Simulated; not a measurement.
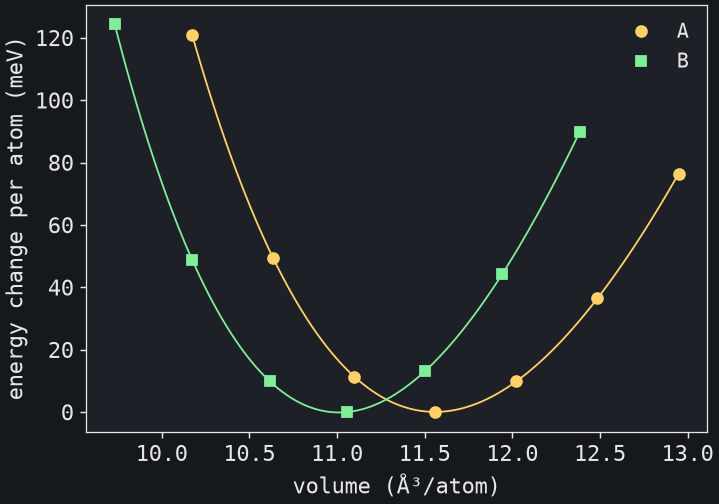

The figure compares two calculations of the energy against volume, each curve from its own zero. The first is for Co, space group P6/mmm (No. 191).

The cell holds 3 atoms.

Computed with an electronic-structure code: plane-wave DFT, scalar-relativistic PAW made under PBE with cores redone for the functional, no dispersion; the given relaxed cell is scaled uniformly, energy at zero smearing counts from the unscaled cell, pressure at the given Fermi-Dirac smearing is positive in compression. Level: BLYP, spin-polarised. The state reached is ferromagnetic.

- wave cutoff: 420 eV
- smearing width: 0.05 eV
- k mesh: 12×12×17

In the second, the level changes from BLYP with spin to BLYP without spin, each curve being scaled from that level's own relaxed cell. The second calculation uses k mesh 10×10×14 and smearing width 0.1 eV.

> Which of A and B is the second calculation, and what did the change do?

B. The equilibrium volume falls from 11.56 to 11.01 Å³/atom (−4.8 %) and the bulk modulus rises from 182 to 211 GPa (+16 %). The moments swell the lattice: the magnetovolume effect.

For BLYP without spin, limits of the calculation: held non-magnetic: a magnetic state may lie lower.

V0 and the bulk modulus come from third-order Birch–Murnaghan fits.

Cost: 14 timed runs behind this (BLYP equation of state; inputs of 3 atoms) took 2.1 to 29 s of wall time each (median 11 s), on 2 threads (processor not recorded). The program was a development build.
